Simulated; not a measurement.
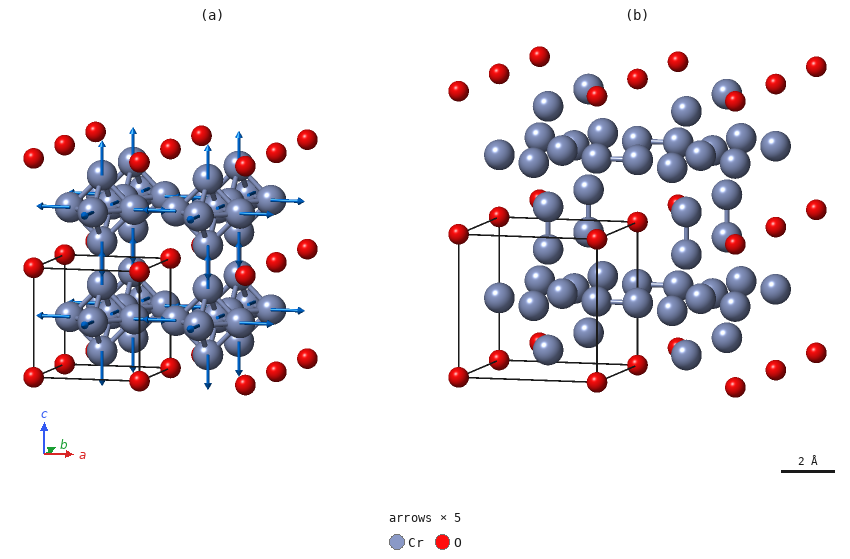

The structure of a crystal of Cr6O (a generated structure, set up in Pm-3m) (coarse preliminary run) before (left) and after (right) a relaxation, at one scale. The blue arrows give the displacements (the part carried along by the change of the cell is left out), magnified 5 times.

The picture is a ball-and-stick view of the cell of the calculation, repeated 2 × 2 × 2 with one cell outlined, seen slightly off an axis.

Level of theory: DFT PBE, scalar-relativistic, plane waves, PAW. Settings: plane-wave cutoff 420 eV; k-point mesh 4 × 4 × 4; occupations gaussian; smearing width 0.1 eV; collinear spin; cell and atoms relaxed; force threshold 0.04 eV/Å; at most 70 steps.

**What changed between the two?**

The largest moves relative to the cell, 0.27 Å, are those of Cr atoms. O stays in place. Cell: a = b = c 4.189 → 5.474 Å (+30.7 %). Volume +123.1 %. Some distances before and after: Cr–Cr 2.534 → 3.852 Å, Cr–Cr 1.792 → 2.723 Å, Cr–Cr 1.655 → 1.622 Å. Near contacts open: Cr–Cr (1.79 → 2.72 Å). The space group stays Pm-3m (No. 221). The energy falls by 4489 meV per atom in 17 accepted moves (21 points after the start). The largest force component goes from 18 to 0.033 eV/Å. The pressure goes from 210.39 to −0.06 GPa. The line search rejected the trial step at point 6 of the run, counted from 0. The SCF was repeated 3 times at an unchanged geometry on a basis and grid sized afresh for the cell, which shifted the energy by 288 meV per atom at most. The program noted that the starting moments weren't kept. Cost: 2.7 min on 1 thread of Intel(R) Xeon(R) 6975P-C (Granite Rapids), with other jobs on the host, peak memory 0.63 GiB.

Limits of the set-up: the k-point mesh may be coarse for a cell with partly filled bands.
